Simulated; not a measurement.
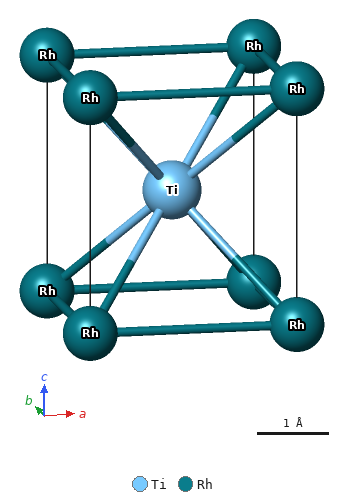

Phonons of crystalline TiRh (a generated structure), space group P4/mmm (No. 123), at the zone centre. The picture is a ball-and-stick view of the cell of the calculation, seen slightly off an axis.

Level of theory: DFT PBE, scalar-relativistic, plane waves, PAW. (plane-wave cutoff 420 eV; k-point mesh 18 × 18 × 16; occupations fermi dirac; smearing width 0.15 eV; no spin polarisation)

The frequencies depend somewhat on the k-mesh and the smearing.

> Which optical modes does it have, at what frequencies, and is it stable there?

The calculation's cell holds 2 atoms, so there are 3 optical modes, in 2 levels. The optical modes span E_u + A₂u. No level is unstable.

| level | symmetry | frequency (cm⁻¹) | activity |
| --- | --- | --- | --- |
| 1 | E_u | 173 | infrared-active |
| 2 | A₂u | 187 | infrared-active |

The crystal is a metal, so free carriers screen the infrared response.

The modes drawn as arrows (one member of each degenerate set):

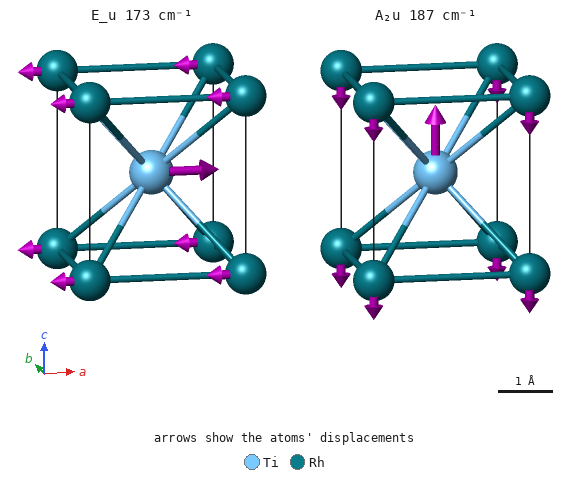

The PBE phonon run behind this took 7.4 min of wall time on one thread of Intel Xeon at 2.5 GHz (Skylake/Cascade Lake), with a peak memory of 1.7 GiB. The command was `dft run input.yaml --threads 1 --pin off --max-ram 2560MiB --backend cpu --events-out ev --progress --plain --runs-dir out`. The host was shared, so the time is rough. The program was a development build.
